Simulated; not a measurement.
```xyz
14
Lattice="5.6714 0.0000 0.0000 0.0000 9.0937 0.0000 0.0000 0.0000 2.9523" Properties=species:S:1:pos:R:3 pbc="T T T"
Li    1.4178    6.8203    1.4762
Li    4.2535    2.2734    1.4762
Li    1.4178    2.2734    1.4762
Li    4.2535    6.8203    1.4762
W     0.0000    0.0000    0.0000
W     2.8357    4.5469    0.0000
O     1.5529    4.5469    1.4762
O     4.3886    0.0000    1.4762
O     1.2827    0.0000    1.4762
O     4.1184    4.5469    1.4762
O     0.0000    1.8665    0.0000
O     2.8357    6.4134    0.0000
O     0.0000    7.2272    0.0000
O     2.8357    2.6804    0.0000
```

Space group Cmmm; a structure from a database of computed crystals, not necessarily the ambient phase; started from the Li2MnBr4-65 prototype, which need not be the ambient phase.

Level of theory: DFT, PBEsol, plane waves, PAW.

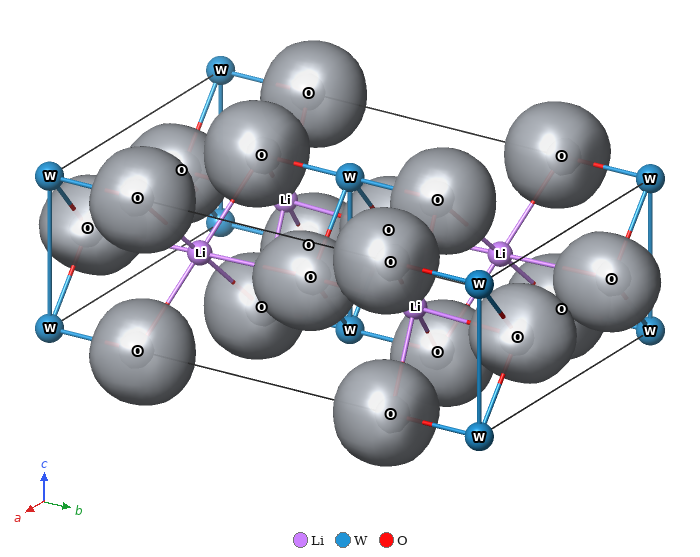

Li$_{2}$WO$_{4}$. Isosurface of the ELF at 0.65 (grey), seen at an oblique angle. Core shells and regions of very low density are left out. Sticks mark near contacts.

Core electrons are frozen (PAW), and the valence fields are smoothed inside the atomic spheres.

Q: Describe the localisation domains.

A: The surface consists of eight regions wrapped around O (the valence shell of each), counted in one cell of 14 atoms. Regions shared between cells count once. Profiles from the grid: W–O (1.87 Å): the ELF peaks at about 0.80 in the valence shell of O, 0.6 Å from its nucleus, and drops to about 0.25 between the two atoms. Li–O (2.09 Å): the ELF peaks at about 0.85 in the valence shell of O, 0.6 Å from its nucleus, and falls to about 0 next to Li: a closed-shell, largely ionic contact.

Timing: the PBEsol relaxation behind this (7 atoms in its input) took 19 s (wall time) on 4 threads of Arm Neoverse V1, with a peak memory of 0.43 GiB. Launch command: `dft run input.yaml --threads 4 --pin off --max-ram 4608MiB --backend cpu --events-out ev --progress --plain --runs-dir out`. The host was shared with other jobs. The program was a development build.
